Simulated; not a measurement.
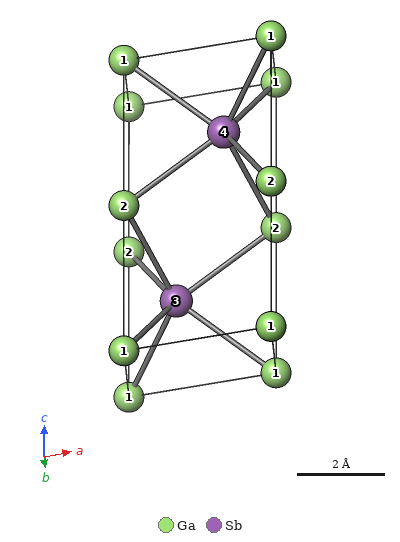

Figure 1. The structure as given in the input (ball-and-stick view of the cell of the calculation, seen at an oblique angle; atoms are numbered from 1 in the order of the input).

Single-point calculation of GaSb

- system: GaSb (4 atoms in the cell)
- method: DFT, r2SCAN, plane waves, PAW, no spin polarisation

The structure was built on a prototype by a generator. The geometry comes from this level: r2SCAN. Figures and captions count atoms from 1; the log counts them from 0 in places.

What the program printed:
```
scf.n_extra_bands = 5 over 28 filled bands (N_el = 56.0): the run solves 33 bands
Engine: dft, aarch64-unknown-linux-gnu
Pseudopotentials: kind: paw
Pseudopotential: Ga, paw, valence charge 13, recommended cutoff 500 eV (meta_gga), Ga.paw
Pseudopotential: Sb, paw, valence charge 15, recommended cutoff 500 eV (meta_gga), Sb.paw
Functional definition: r2SCAN
  parameter k0 = 0.174
  parameter k1 = 0.065
  parameter a1 = 4.9479
  exchange = r2scan_x(k0 = k0, k1 = k1, a1 = a1)
  correlation = r2scan_c
Crystal: 4 atoms, lattice volume = 95.378 Å³
Basis set: ecut = 500 eV, 2443 PW (Γ), exchange–correlation on 120×120×216 points (64 copies of the dense FFT grid, shifted against one another)
Bands: 33, of which v1, the nominal top of the filled ones, is band 28 counted from 1 (27 counted from 0)
Symmetry: 24 space group operations
Space group: P63/mmc (ITA 194), of the structure as read, at distance tolerance 4.6e-5 Å
k-points: 21 of 144
Non-local potential: Ga, projectors of the file, l = 0: 2, l = 1: 2, l = 2: 3, l = 3: 1
Non-local potential: Sb, projectors of the file, l = 0: 2, l = 1: 2, l = 2: 2, l = 3: 2
PAW form: soft (Blöchl's): semilocal exchange-correlation on the pseudo side does not see the compensation charge
PAW frozen core: Ga, regenerated for the run's functional (the file was generated under x = pbe(κ = 0.804, μ = 0.2195149727645171), c = pbe(β = 0.06672455060314922))
PAW frozen core: Sb, regenerated for the run's functional (the file was generated under x = pbe(κ = 0.804, μ = 0.2195149727645171), c = pbe(β = 0.06672455060314922))
PAW one-centre angular grid: Ga, 590 points (default); XC on 160 Gauss nodes
PAW one-centre angular grid: Sb, 590 points (default); XC on 160 Gauss nodes
Initial density: superposition of atomic densities (neutral atoms: chi_scale 0, normalization atom), corrected by the library's trained network
Initial wavefunctions: pseudopotential atomic-orbital guess
Functional: x = r2scan, c = r2scan; τ floored in thin density (d = 2e-4 eV/Å³)
SCF iter   1: F=—  HF=-20578.455603 eV  |F-HF|=—  |Δ(HF+E_count)|=         —  Δρ=8.03e-3  dr2=2.59e-2  dr2_τ=2.43e-3  ethr=1.77e-3  ⟨swp⟩=7.2  Hψ=2971  notcnv=0
preconditioner: auto → Kerker (q_TF=auto, 2.497 Å⁻¹)  [metal: Δε(μ)=0.035 eV  Ē_g=13.978 eV  σ=0.020 eV  W_gap=0.39  n_scr=22 (ndim 8)  ℏωp=22.8 eV  f_vac=0.000  D(μ)=2.72/eV (n_scr^D=22)]
SCF iter   2: F=—  HF=-20578.489060 eV  |F-HF|=—  |Δ(HF+E_count)|=   3.35e-2  Δρ=2.78e-3  dr2=3.06e-3  dr2_τ=7.23e-5  ethr=4.63e-5  ⟨swp⟩=2.4  Hψ=1342  notcnv=0  defer=16
preconditioner: auto → Resta (q_TF=auto, 2.497 Å⁻¹)  ε∞=3.7  [insulator: Δε(μ)=0.061 eV  Ē_g=13.842 eV  σ=0.020 eV  W_gap=0.56  n_scr=22 (ndim 8)  ℏωp=22.8 eV  f_vac=0.000  D(μ)=2.28/eV (n_scr^D=22)  ε∞_Penn≈3.7]
SCF iter   3: F=—  HF=-20578.489407 eV  |F-HF|=—  |Δ(HF+E_count)|=   3.46e-4  Δρ=1.88e-3  dr2=1.48e-3  dr2_τ=2.22e-5  ethr=5.46e-6  ⟨swp⟩=2.0  Hψ=944  notcnv=0  defer=16
SCF iter   4: F=—  HF=-20578.489669 eV  |F-HF|=—  |Δ(HF+E_count)|=   2.62e-4  Δρ=1.91e-4  dr2=3.47e-5  dr2_τ=1.04e-6  ethr=2.65e-6  ⟨swp⟩=2.0  Hψ=932  notcnv=0  defer=16
SCF iter   5: F=—  HF=-20578.489695 eV  |F-HF|=—  |Δ(HF+E_count)|=   2.68e-5  Δρ=6.97e-5  dr2=4.16e-6  dr2_τ=1.31e-7  ethr=6.20e-8  ⟨swp⟩=2.2  Hψ=1190  notcnv=0  defer=16
SCF iter   6: F=—  HF=-20578.489697 eV  |F-HF|=—  |Δ(HF+E_count)|=   1.98e-6  Δρ=1.85e-5  dr2=4.00e-7  dr2_τ=4.02e-9  ethr=7.43e-9  ⟨swp⟩=2.0  Hψ=1259  notcnv=0  defer=16
SCF iter   7: F=-20578.489698 eV  HF=-20578.489698 eV  |F-HF|=4.11e-8  |Δ(HF+E_count)|=   3.10e-7  Δρ=7.67e-6  dr2=4.89e-8  dr2_τ=6.22e-10  ethr=1.79e-10  ⟨swp⟩=11.7  Hψ=4859  notcnv=0
SCF 1 converged in 7 iterations: F = -20578.489698 eV  dr2 = 4.89e-8
  greatest PAW one-centre occupation: 0.994 electrons in one spin orbital (limit 2), on the Ga atom at site 1 (counted from 0), in its partial waves of l = 2
```

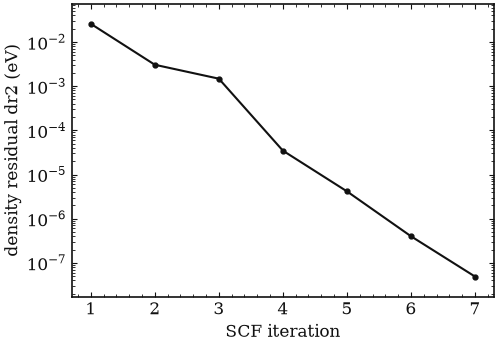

Figure 2. Convergence of the self-consistent field: density residual dr2 against the SCF iteration. The residual falls at every step.

```
SCF converged after 7 iterations
Free energy (F): -20578.489698 eV
Harris-Foulkes:  -20578.489698 eV  (|F-HF|=4.11e-8)
Internal energy: -20578.487050 eV  (E = F + TS)
E sigma→0 (E₀):  -20578.488374 eV
Entropy (-TS):   -0.002648 eV (-0.662 meV/atom)
Fermi energy:    9.809095 eV
--- Per-component energies (eV) ---
  E_band       = -427.299776
  E_kinetic    = 641.679072
  E_local      = -6802.999091  (includes V_loc(G=0)·N_el)
  E_nonlocal   = 1576.842931
  E_hartree    = 3159.167003
  E_xc         = -379.068011
  E_vxc        = -324.285221  (∫ρ·V_xc dr)
  E_paw        = -13207.935221  (= ΣΔE_a)
  E_vpaw       = -1857.170099  (= ΣTr[D̂ρ^β])
  E_aug_tail   = -0.000078  (compensation charges beyond the density's cutoff)
  E_vtau       = 20.300116  (kinetic-family band-sum trace: ∫τ·v_τ [+ j·A + Jᵃ·Aᵃ] dr)
  E_ewald      = -5565.879589
  E_core_change = -0.294066  (= ΣΔE_core)
  E_smearing   = -0.002648  (= −TS)
  E_closure    = 0.000000  (closes the sum)
  Σ components = -20578.489698   (vs F -20578.489698, Δ=0.00e0)
--- Forces (eV/Å), atoms counted from 1 ---
  atom   1  Ga    -0.00000000     0.00000000     0.00000000
  atom   2  Ga    -0.00000000     0.00000000     0.00000000
  atom   3  Sb     0.00000000     0.00000000     0.00000000
  atom   4  Sb    -0.00000000     0.00000000     0.00000000
  max |Σ_I F_I| component: 1.85e-17 eV/Å
--- Stress (GPa, compression-positive) ---
       -0.011721      -0.000000       0.000000
       -0.000000      -0.011721       0.000000
        0.000000       0.000000      -0.002543
  P = ⅓ Tr σ = -0.0087 GPa (-0.087 kbar)
--- Band table (eV; the first three rows and the last of 21) ---
  k-point 0: bands = ["-19.7680", "-19.7680", "-19.7678", "-19.7678", "-19.7631", "-19.7631", "-19.7571", "-19.7571", "-19.7552", "-19.7516", "-5.5118", "-5.5118", "-5.5085", "-5.4763", "-5.4763", "-5.4597", "-5.4597", "-5.4465", "-5.4465", "-5.4394", "-2.6180", "-0.3465", "1.9492", "9.4516", "9.6853", "10.0141", "10.0141", "10.6918", "10.6918", "13.2502", "13.8858", "13.8858", "14.7279"]
  k-point 1: bands = ["-19.7682", "-19.7682", "-19.7680", "-19.7680", "-19.7620", "-19.7620", "-19.7578", "-19.7578", "-19.7547", "-19.7521", "-5.5065", "-5.5065", "-5.4979", "-5.4813", "-5.4813", "-5.4580", "-5.4580", "-5.4491", "-5.4487", "-5.4487", "-2.4266", "-0.9960", "2.9779", "7.2708", "10.1200", "10.1200", "10.6091", "10.6091", "11.2673", "12.9494", "13.8045", "13.8045", "14.3860"]
  k-point 2: bands = ["-19.7682", "-19.7682", "-19.7682", "-19.7682", "-19.7598", "-19.7598", "-19.7598", "-19.7598", "-19.7534", "-19.7534", "-5.4937", "-5.4937", "-5.4937", "-5.4937", "-5.4730", "-5.4730", "-5.4535", "-5.4535", "-5.4535", "-5.4535", "-1.8623", "-1.8623", "4.9576", "4.9576", "10.3746", "10.3746", "10.3746", "10.3746", "12.2601", "12.2601", "13.9191", "13.9191", "13.9191"]
  k-point 20: bands = ["-19.7650", "-19.7650", "-19.7648", "-19.7648", "-19.7615", "-19.7615", "-19.7593", "-19.7593", "-19.7446", "-19.7446", "-5.5341", "-5.5341", "-5.5079", "-5.5079", "-5.4575", "-5.4575", "-5.4498", "-5.4498", "-5.4465", "-5.4465", "0.7873", "0.7873", "3.0753", "3.0753", "5.3750", "5.3750", "9.6642", "9.6642", "9.7073", "9.7073", "12.0504", "12.0504", "17.1262"]
```

File v_z.tsv:
```
# z_ang	v_es[eV]	v_tot[eV]
# format = dft-planar-average/11
# xc	r2scan
# density_cutoff_ev	2000
# datasets	Ga=:simpson_from_first_knot:soft:shift=0	Sb=:simpson_from_first_knot:soft:shift=0
# lattice	3.981433132	-0.000000000	0.000000000
# lattice	-1.990716566	3.448022236	0.000000000
# lattice	0.000000000	0.000000000	6.947651340
# sites	4
# site	31	0.000000000	0.000000000	0.000000000
# site	31	0.000000000	0.000000000	3.473825670
# site	51	0.000000000	2.298681491	1.736912835
# site	51	1.990716566	1.149340745	5.210738505
0.000000	6.470401e0	-3.417795e0
0.128660	6.519945e0	-3.424762e0
0.257320	6.663500e0	-3.386554e0
0.385981	6.884223e0	-3.236759e0
0.514641	7.145292e0	-2.981686e0
0.643301	7.353601e0	-2.804630e0
0.771961	7.362705e0	-2.874897e0
0.900621	7.069702e0	-3.290214e0
1.029282	6.475508e0	-4.089397e0
1.157942	5.762984e0	-5.003693e0
1.286602	5.127423e0	-5.875415e0
1.415262	4.635920e0	-6.557911e0
1.543923	4.307955e0	-7.011432e0
1.672583	4.145042e0	-7.372693e0
1.801243	4.145042e0	-7.372693e0
1.929903	4.307955e0	-7.011432e0
2.058563	4.635920e0	-6.557911e0
2.187224	5.127423e0	-5.875415e0
2.315884	5.762984e0	-5.003693e0
2.444544	6.475508e0	-4.089397e0
2.573204	7.069702e0	-3.290214e0
2.701864	7.362705e0	-2.874897e0
2.830525	7.353601e0	-2.804630e0
2.959185	7.145292e0	-2.981686e0
3.087845	6.884223e0	-3.236759e0
3.216505	6.663500e0	-3.386554e0
3.345165	6.519945e0	-3.424762e0
3.473826	6.470401e0	-3.417795e0
3.602486	6.519945e0	-3.424762e0
3.731146	6.663500e0	-3.386554e0
3.859806	6.884223e0	-3.236759e0
3.988467	7.145292e0	-2.981686e0
4.117127	7.353601e0	-2.804630e0
4.245787	7.362705e0	-2.874897e0
4.374447	7.069702e0	-3.290214e0
4.503107	6.475508e0	-4.089397e0
4.631768	5.762984e0	-5.003693e0
4.760428	5.127423e0	-5.875415e0
4.889088	4.635920e0	-6.557911e0
5.017748	4.307955e0	-7.011432e0
5.146408	4.145042e0	-7.372693e0
5.275069	4.145042e0	-7.372693e0
5.403729	4.307955e0	-7.011432e0
5.532389	4.635920e0	-6.557911e0
5.661049	5.127423e0	-5.875415e0
5.789709	5.762984e0	-5.003693e0
5.918370	6.475508e0	-4.089397e0
6.047030	7.069702e0	-3.290214e0
6.175690	7.362705e0	-2.874897e0
6.304350	7.353601e0	-2.804630e0
6.433011	7.145292e0	-2.981686e0
6.561671	6.884223e0	-3.236759e0
6.690331	6.663500e0	-3.386554e0
6.818991	6.519945e0	-3.424762e0
```

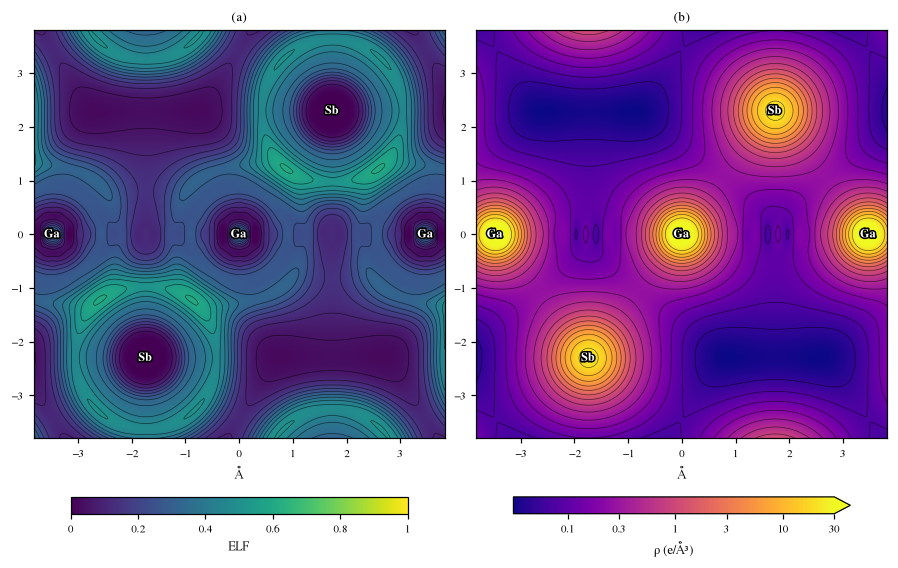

Figure 3. (a) ELF; (b) valence electron density on the (110) plane of the conventional cell. Atoms in the plane: Ga and Sb. Ga–Sb (2.88 Å): ρ is about 0.28 e/Å³ halfway; the ELF peaks at about 0.60 between the atoms. Away from the nuclei the density in this plane falls to 0.03 e/Å³ at its lowest. In a PAW calculation such maps are meaningful between the atoms, not at the nuclei.

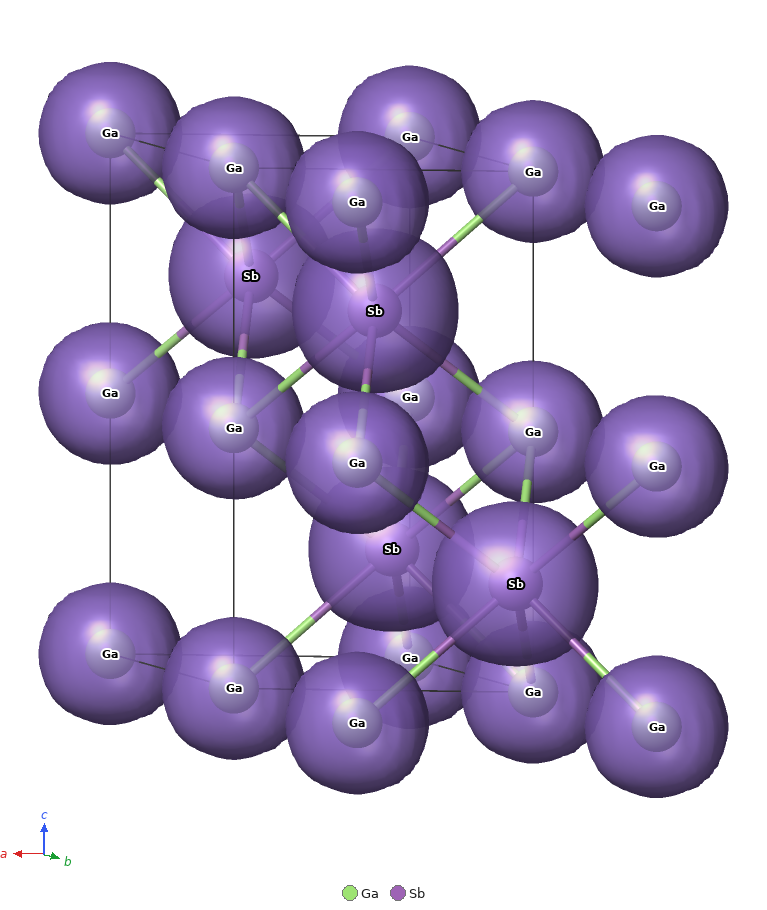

Figure 4. Isosurface of the valence electron density at 0.4 e/Å³ (purple), seen at an oblique angle. Sticks mark near contacts. The outline is the cell set on symmetry axes. At this value the density breaks into separate islands; it holds about 80 % of the electrons treated as valence (semicore included). It is pinched off along the Ga–Sb (2.88 Å) contacts. On the grid the lowest density along these lines, outside the cores, is 0.27 e/Å³ (Ga–Sb, 2.88 Å).

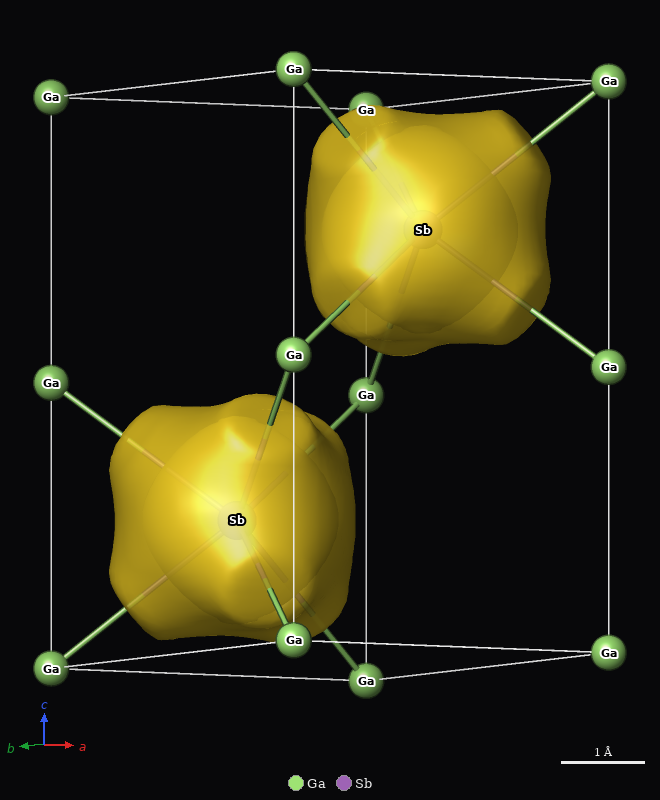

Figure 5. Isosurface of the electron localisation function at 0.45 (yellow), seen at an oblique angle. Core shells and regions of very low density are left out. Sticks mark near contacts. The outline is the cell set on symmetry axes. Values along some short contacts: Ga–Sb (2.88 Å): the ELF peaks at about 0.60 between the atoms.

The run was set up as follows.

The input:
```yaml
crystal:
  lattice:
    - [3.9814331323, 0.0, 0.0]
    - [-1.9907165661, 3.448022236, 0.0]
    - [0.0, 0.0, 6.9476513402]
  atoms:
    - { symbol: Ga, position: [0.0, 0.0, 0.0] }
    - { symbol: Ga, position: [0.0, 0.0, 0.5] }
    - { symbol: Sb, position: [0.3333333333, 0.6666666667, 0.25] }
    - { symbol: Sb, position: [0.6666666667, 0.3333333333, 0.75] }
kpoints:
  mp_grid: { grid: [6, 6, 4] }
hamiltonian:
  xc: r2scan
scf:
  occupations: { method: fermi_dirac, width: 0.02 }
  n_extra_bands: 5
output:
  forces: true
  stress: true
  eigenvalues: true
  write_density: true
  write_potential: true
  elf: true
  volumetric_format: npy
```

Command:
```bash
dft run input.yaml --threads 4 --pin off --max-ram 3686MiB --backend cpu --events-out ev --progress --plain --runs-dir out
```

Key numbers:

| quantity | value |
| --- | --- |
| outcome | converged |
| space group (tolerance 0.01 Å) | P6₃/mmc (194) |
| electrons treated | 56 |
| free energy | −20578.4897 eV |
| Fermi energy | 9.809 eV |
| band gap | none (metallic) |
| pressure | −0.01 GPa |
| largest force (length of the vector) | under 0.001 eV/Å |
| hardware | 4 threads of Arm Neoverse N1, 90 GiB of memory available, shared host |
| wall time | 7.1 s (CPU time 26 s) |
| peak memory | 0.66 GiB |
